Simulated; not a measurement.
# Run report: B3N2, geometry relaxation (part 2 of 2)

B3N2 (5 atoms in the cell); DFT PBE, scalar-relativistic, plane waves, PAW, no spin polarisation; cutoff 420 eV, 12×12×8 k-mesh, Gaussian smearing of 0.1 eV. The structure was made by a generator, so it may or may not be a known phase.

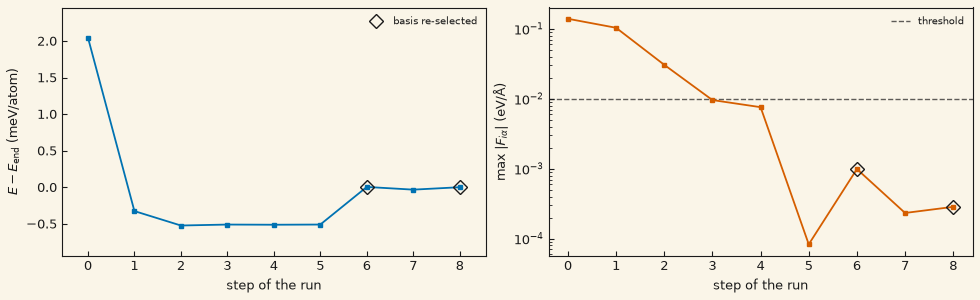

Progress of the relaxation, step by step (the first geometry is step 0 here and step 1 in the log).

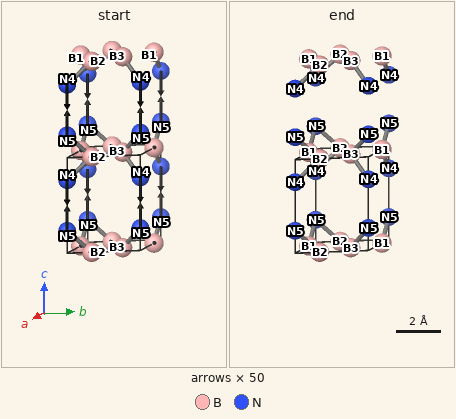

Before (left) and after (right) the relaxation, at one scale (ball-and-stick view of the cell of the calculation, repeated 1 × 1 × 2, seen slightly off an axis). The black arrows give the displacements (without the part carried along by the change of the cell), magnified 50 times. The energy falls by 2.1 meV per atom in 6 geometry steps. The largest force component goes from 0.14 to 0.00028 eV/Å. The pressure goes from −0.78 to −0.01 GPa. 1 further SCF at an unchanged geometry re-selected the plane-wave basis for the new cell. The largest moves relative to the cell, 0.024 Å, are those of N4 and N5. Largest moves by element: N 0.024 Å, B 0.003 Å. Cell: a = b 3.448 → 3.447 Å (0.0 %), c 4.401 → 4.313 Å (−2.0 %). Volume −2.0 %. The space group stays P-62m (No. 189). The energy change given includes the shifts at the re-selections in mid-walk, which come without any move. A last SCF at the same geometry on a re-selected plane-wave basis shifts the energy by +0.0 meV per atom. (Atoms are counted from 1 in the order of the input.)

```
basis re-selected at this cell: Δ(F+E_penalty+E_count) = +1.654e-4 eV, ΔP = -0.002 GPa vs the last step (what re-selecting the basis moved, of the pressure what is left beyond the Pulay correction that the steps carried, after the strain that the cell walked since its last selection, with what the two solves' SCF thresholds leave and, on support functions, any second-order correction that the steps lacked; it is no measure of the basis error at this ecutwfc). This SCF's stress stands 1.15e-2 GPa from its target on what of the cell is left free (relax.cell.stress_tol is 5.00e-2 GPa) and its largest allowed force component is 2.85e-4 eV/Å (relax.f_tol is 1.00e-2 eV/Å): within both
SCF converged after 4 iterations
Free energy (F): -1232.761898 eV
Harris-Foulkes:  -1232.761898 eV  (|F-HF|=5.46e-12)
Internal energy: -1232.752037 eV  (E = F + TS)
E sigma→0 (E₀):  -1232.756968 eV
Entropy (-TS):   -0.009861 eV (-1.972 meV/atom)
Fermi energy:    6.724671 eV
--- Per-component energies (eV) ---
  E_band       = -27.836327
  E_kinetic    = 406.044723
  E_local      = -728.453448  (includes V_loc(G=0)·N_el)
  E_nonlocal   = 126.649049
  E_hartree    = 239.232707
  E_xc         = -215.097530
  E_vxc        = -265.174030  (∫ρ·V_xc dr)
  E_paw        = -489.492732  (= ΣΔE_a)
  E_vpaw       = -45.368116  (= ΣTr[D̂ρ^β])
  E_aug_tail   = 0.000181  (compensation charges beyond the density's cutoff)
  E_ewald      = -571.634988
  E_smearing   = -0.009861  (= −TS)
  E_closure    = -0.000000  (closes the sum)
  Σ components = -1232.761898   (vs F -1232.761898, Δ=0.00e0)
--- Forces (eV/Å), atoms counted from 1 ---
  atom   1  B      0.00028532    -0.00000000    -0.00000000
  atom   2  B     -0.00014266     0.00024710     0.00000000
  atom   3  B     -0.00014266    -0.00024710     0.00000000
  atom   4  N     -0.00000000     0.00000000    -0.00019316
  atom   5  N     -0.00000000     0.00000000     0.00019316
  max |Σ_I F_I| component: 3.05e-16 eV/Å
--- Stress (GPa, compression-positive) ---
       -0.003834      -0.000000       0.000000
       -0.000000      -0.003834      -0.000000
        0.000000      -0.000000      -0.011487
  P = ⅓ Tr σ = -0.0064 GPa (-0.064 kbar)
--- Band table (eV; the first three rows and the last of 95) ---
  k-point 0: bands = ["-14.0630", "-8.1159", "-1.1736", "-0.7826", "-0.5786", "-0.5786", "3.3798", "3.3798", "4.7176", "6.8922", "6.8922", "7.9632", "10.5031", "15.3446", "15.9415"]
  k-point 1: bands = ["-14.0377", "-8.2530", "-1.1640", "-0.5529", "-0.5529", "-0.4366", "3.3112", "3.3112", "4.7220", "6.9214", "6.9214", "7.5838", "10.2446", "15.7616", "15.7616"]
  k-point 2: bands = ["-13.9746", "-8.5618", "-1.1431", "-0.4884", "-0.4884", "0.5040", "3.1473", "3.1473", "4.7325", "6.5375", "6.9888", "6.9888", "9.7489", "15.4845", "15.4845"]
  k-point 94: bands = ["-13.2246", "-8.1756", "-4.2055", "-4.2055", "0.8695", "0.8695", "3.1898", "4.2311", "4.6576", "4.6576", "9.4539", "13.9021", "13.9021", "14.9821", "14.9821"]
--- Relaxed structure (7 steps of the walk, 7 accepted, 2 SCFs on fresh bases) ---
  F+E_penalty+E_count = -1232.76189848 eV   max|allowed force component| = 2.853e-4 eV/Å   (the final SCF, on the basis selected at the relaxed cell)
  cell:  # Å, volume = 44.3855 Å³
    - [3.447156983182342, -2.886273210880688e-11, 1.287813124449136e-18]
    - [-1.7235784915661752, 2.9853255182832665, -6.439065622152293e-19]
    - [1.6439673416282642e-18, 9.111681006732424e-34, 4.313087469274121]
  atoms:
    - { symbol: B, position: [0.334852864365038, 9.68061062708494e-20, 1.9393753551332255e-20] }
    - { symbol: B, position: [2.7755575615628914e-17, 0.33485286436503797, -2.3066269187436817e-21] }
    - { symbol: B, position: [0.6651471356349621, 0.665147135634962, -2.3066269189534516e-21] }
    - { symbol: N, position: [1.305269589250755e-19, 1.0666586254462658e-20, 0.759673171965887] }
    - { symbol: N, position: [-1.2831173417584666e-19, 1.0666586251960236e-20, 0.24032682803411298] }
```

### Trajectory as extended XYZ (Å, eV, eV/Å), 9 frames, from step=1 to step=9
```
5
Lattice="3.4477 0.0000 0.0000 -1.7239 2.9858 0.0000 0.0000 0.0000 4.4012" Properties=species:S:1:pos:R:3:forces:R:3 step=1 energy=-1232.75167 pressure_GPa=-0.78
B     1.1579    0.0000    0.0000   -0.0549   0.0000   0.0000
B    -0.5790    1.0028    0.0000    0.0275  -0.0476   0.0000
B     1.1449    1.9830    0.0000    0.0275   0.0476   0.0000
N     0.0000    0.0000    3.3676    0.0000   0.0000  -0.1397
N     0.0000    0.0000    1.0336    0.0000   0.0000   0.1397
5
Lattice="3.4478 0.0000 0.0000 -1.7239 2.9859 0.0000 0.0000 0.0000 4.3230" Properties=species:S:1:pos:R:3:forces:R:3 step=2 energy=-1232.76353 pressure_GPa=0.02
B     1.1573    0.0000    0.0000   -0.0702   0.0000   0.0000
B    -0.5786    1.0022    0.0000    0.0351  -0.0608   0.0000
B     1.1453    1.9837    0.0000    0.0351   0.0608   0.0000
N     0.0000    0.0000    3.2894    0.0000   0.0000  -0.1038
N     0.0000    0.0000    1.0335    0.0000   0.0000   0.1038
5
Lattice="3.4467 0.0000 0.0000 -1.7233 2.9849 0.0000 0.0000 0.0000 4.3151" Properties=species:S:1:pos:R:3:forces:R:3 step=3 energy=-1232.76452 pressure_GPa=0.06
B     1.1553    0.0000    0.0000   -0.0307   0.0000   0.0000
B    -0.5777    1.0006    0.0000    0.0153  -0.0265   0.0000
B     1.1457    1.9844    0.0000    0.0153   0.0265   0.0000
N     0.0000    0.0000    3.2791    0.0000   0.0000  -0.0164
N     0.0000    0.0000    1.0360    0.0000   0.0000   0.0164
5
Lattice="3.4474 0.0000 0.0000 -1.7237 2.9855 0.0000 0.0000 0.0000 4.3171" Properties=species:S:1:pos:R:3:forces:R:3 step=4 energy=-1232.76445 pressure_GPa=-0.04
B     1.1546    0.0000    0.0000   -0.0084   0.0000   0.0000
B    -0.5773    0.9999    0.0000    0.0042  -0.0072   0.0000
B     1.1464    1.9856    0.0000    0.0042   0.0072   0.0000
N     0.0000    0.0000    3.2803    0.0000   0.0000   0.0096
N     0.0000    0.0000    1.0368    0.0000   0.0000  -0.0096
5
Lattice="3.4475 0.0000 0.0000 -1.7237 2.9856 0.0000 0.0000 0.0000 4.3165" Properties=species:S:1:pos:R:3:forces:R:3 step=5 energy=-1232.76446 pressure_GPa=0.05
B     1.1543    0.0000    0.0000    0.0061   0.0000   0.0000
B    -0.5771    0.9996    0.0000   -0.0030   0.0053   0.0000
B     1.1466    1.9860    0.0000   -0.0030  -0.0053   0.0000
N     0.0000    0.0000    3.2801    0.0000   0.0000  -0.0076
N     0.0000    0.0000    1.0365    0.0000   0.0000   0.0076
5
Lattice="3.4476 0.0000 0.0000 -1.7238 2.9857 0.0000 0.0000 0.0000 4.3166" Properties=species:S:1:pos:R:3:forces:R:3 step=6 energy=-1232.76445 pressure_GPa=0.00
B     1.1544    0.0000    0.0000    0.0000   0.0000   0.0000
B    -0.5772    0.9998    0.0000    0.0000   0.0000   0.0000
B     1.1466    1.9860    0.0000    0.0000   0.0000   0.0000
N     0.0000    0.0000    3.2800    0.0000   0.0000  -0.0001
N     0.0000    0.0000    1.0366    0.0000   0.0000   0.0001
5
Lattice="3.4476 0.0000 0.0000 -1.7238 2.9857 0.0000 0.0000 0.0000 4.3166" Properties=species:S:1:pos:R:3:forces:R:3 step=7 energy=-1232.76188 pressure_GPa=-0.09
B     1.1544    0.0000    0.0000   -0.0010   0.0000   0.0000
B    -0.5772    0.9998    0.0000    0.0005  -0.0009   0.0000
B     1.1466    1.9860    0.0000    0.0005   0.0009   0.0000
N     0.0000    0.0000    3.2800    0.0000   0.0000   0.0007
N     0.0000    0.0000    1.0366    0.0000   0.0000  -0.0007
5
Lattice="3.4472 0.0000 0.0000 -1.7236 2.9853 0.0000 0.0000 0.0000 4.3131" Properties=species:S:1:pos:R:3:forces:R:3 step=8 energy=-1232.76206 pressure_GPa=-0.00
B     1.1543    0.0000    0.0000    0.0002   0.0000   0.0000
B    -0.5771    0.9996    0.0000   -0.0001   0.0002   0.0000
B     1.1464    1.9857    0.0000   -0.0001  -0.0002   0.0000
N     0.0000    0.0000    3.2765    0.0000   0.0000  -0.0001
N     0.0000    0.0000    1.0366    0.0000   0.0000   0.0001
5
Lattice="3.4472 0.0000 0.0000 -1.7236 2.9853 0.0000 0.0000 0.0000 4.3131" Properties=species:S:1:pos:R:3:forces:R:3 step=9 energy=-1232.76190 pressure_GPa=-0.01
B     1.1543    0.0000    0.0000    0.0003   0.0000   0.0000
B    -0.5771    0.9996    0.0000   -0.0001   0.0002   0.0000
B     1.1464    1.9857    0.0000   -0.0001  -0.0002   0.0000
N     0.0000    0.0000    3.2765    0.0000   0.0000  -0.0002
N     0.0000    0.0000    1.0366    0.0000   0.0000   0.0002
```

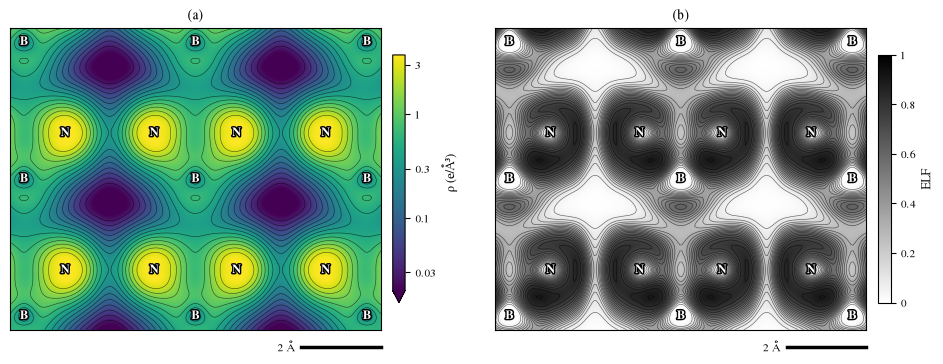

(a) valence electron density; (b) ELF on the (11̄0) plane of the conventional cell. Atoms in the plane: B and N. B–N (1.55 Å): the density is about 1.4 e/Å³ at the midpoint; the ELF peaks at about 0.85 between the atoms, which marks a shared but strongly polarised pair. Away from the nuclei the density in this plane falls to 0.01 e/Å³ at its lowest. In a PAW calculation such maps are meaningful between the atoms, not at the nuclei.

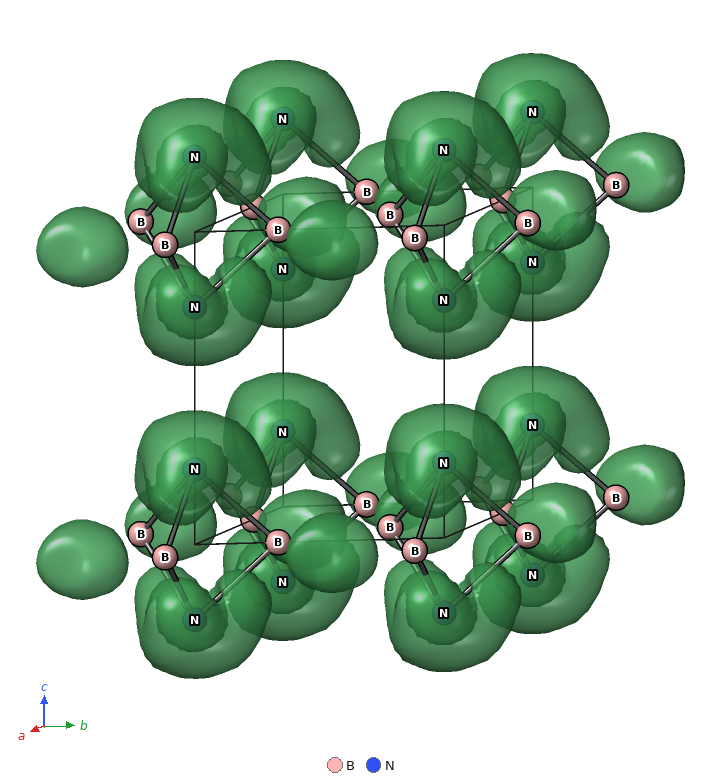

Isosurface of the ELF at 0.75 (green), seen slightly off an axis. Only the valence region is drawn (cores and ρ < 0.01 e/Å³ removed). Sticks mark near contacts. The outline is the cell set on symmetry axes.

The run was set up as follows.

### Input file
```yaml
crystal:
  lattice:
    - [3.4477206273, 0.0, 0.0]
    - [-1.7238603136, 2.9858136484, 0.0]
    - [0.0, 0.0, 4.4012131937]
  atoms:
    - { symbol: B, position: [0.3358509262, 0.0, 0.0] }
    - { symbol: B, position: [0.0, 0.3358509262, 0.0] }
    - { symbol: B, position: [0.6641490738, 0.6641490738, 0.0] }
    - { symbol: "N", position: [0.0, 0.0, 0.7651521541] }
    - { symbol: "N", position: [0.0, 0.0, 0.2348478459] }
basis:
  ecutwfc: 420
kpoints:
  mp_grid: { grid: [12, 12, 8] }
hamiltonian:
  xc: pbe
scf:
  occupations: { method: gaussian, width: 0.1 }
output:
  forces: true
  stress: true
  eigenvalues: true
  write_density: true
  write_potential: true
  elf: true
  volumetric_format: npy
relax:
  adjacent_minimum: "off"
  f_tol: 0.01
  max_steps: 80
  cell: { stress_tol: 0.05 }
```

Run as:
```bash
dft run input.yaml --threads 1 --pin off --max-ram 2560MiB --backend cpu --events-out ev --progress --plain --runs-dir out
```

### Key numbers

| quantity | value |
| --- | --- |
| outcome | converged |
| space group (tolerance 0.01 Å) | P-62m (189) |
| electrons treated | 19 |
| free energy | −1232.7619 eV |
| Fermi energy | 6.725 eV |
| gap on the k-point mesh | none (metallic) |
| pressure | −0.01 GPa |
| final volume | 44.39 Å³ |
| largest force (length of the vector) at the end | under 0.001 eV/Å |
| final cell | a = 3.447 Å, b = 3.447 Å, c = 4.313 Å, α = 90.00°, β = 90.00°, γ = 120.00° |
| hardware | 1 thread of Intel Xeon @ 2.50GHz (Skylake/Cascade Lake), 189 GiB of memory available, shared host |
| wall time | 2.3 min |
| peak memory | 0.39 GiB |

### Notes

The cell holds an odd number of electrons but the run has no spin polarisation.
